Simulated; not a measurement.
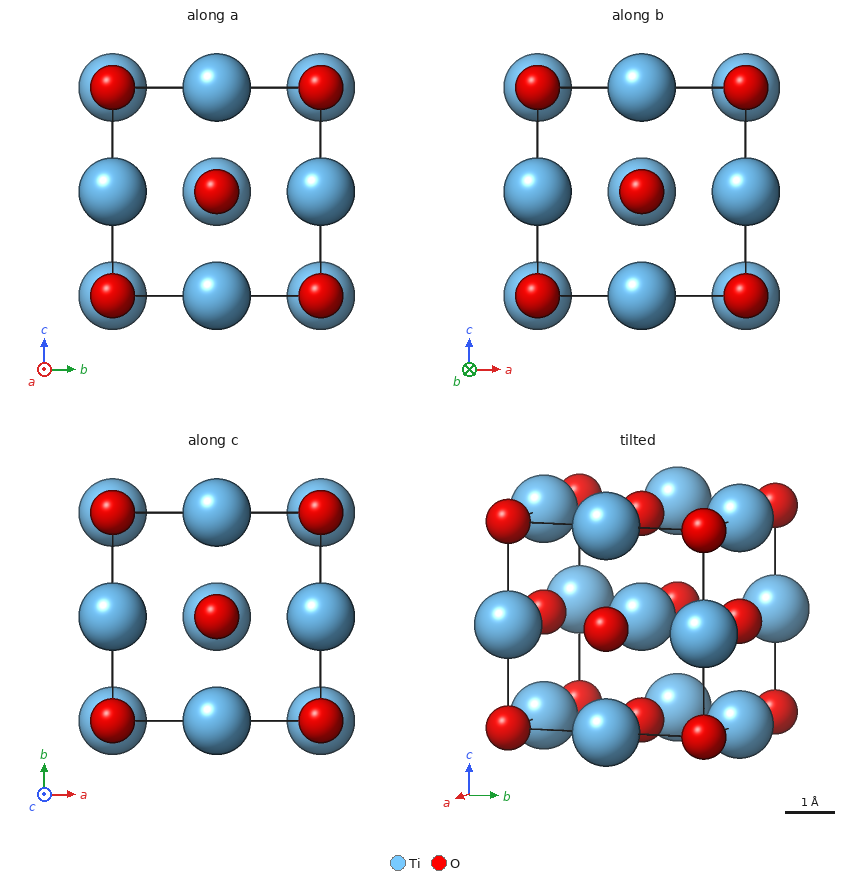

View along the a axis, along the b axis, along the c axis and slightly off an axis, drawn as a spheres-only model. The lines enclose the conventional unit cell; boundary atoms appear with their images.

Lattice parameters: a = 4.2795 Å, b = 4.2795 Å, c = 4.2795 Å, α = 90.000°, β = 90.000°, γ = 90.000°.

From the views, write a CIF in P1 with every atom of the cell.

Answer.
```cif
data_structure
_symmetry_space_group_name_H-M 'P 1'
_symmetry_Int_Tables_number 1
_cell_length_a 4.2795
_cell_length_b 4.2795
_cell_length_c 4.2795
_cell_angle_alpha 90.000
_cell_angle_beta 90.000
_cell_angle_gamma 90.000
_cell_volume 78.37
loop_
_atom_site_label
_atom_site_type_symbol
_atom_site_fract_x
_atom_site_fract_y
_atom_site_fract_z
_atom_site_occupancy
Ti1 Ti 0.5000 0.0000 0.0000 1
O1 O 0.0000 0.0000 0.0000 1
Ti2 Ti 0.5000 0.5000 0.5000 1
O2 O 0.0000 0.5000 0.5000 1
Ti3 Ti 0.0000 0.0000 0.5000 1
O3 O 0.5000 0.0000 0.5000 1
Ti4 Ti 0.0000 0.5000 0.0000 1
O4 O 0.5000 0.5000 0.0000 1
```

The initial geometry was a structure type filled with these elements by a generator (whether the compound takes this form wasn't checked). The cell was then strained or its atoms displaced on purpose. It went into a calculation with the program.

At this level of theory the cell isn't at rest (stretched, at -9 GPa), so its distances can differ from those at equilibrium, the more so the softer the solid.

The PBEsol single point behind this (2 atoms in its input) needed 0.81 s of wall time on 4 threads (processor not recorded). The program was a development build.
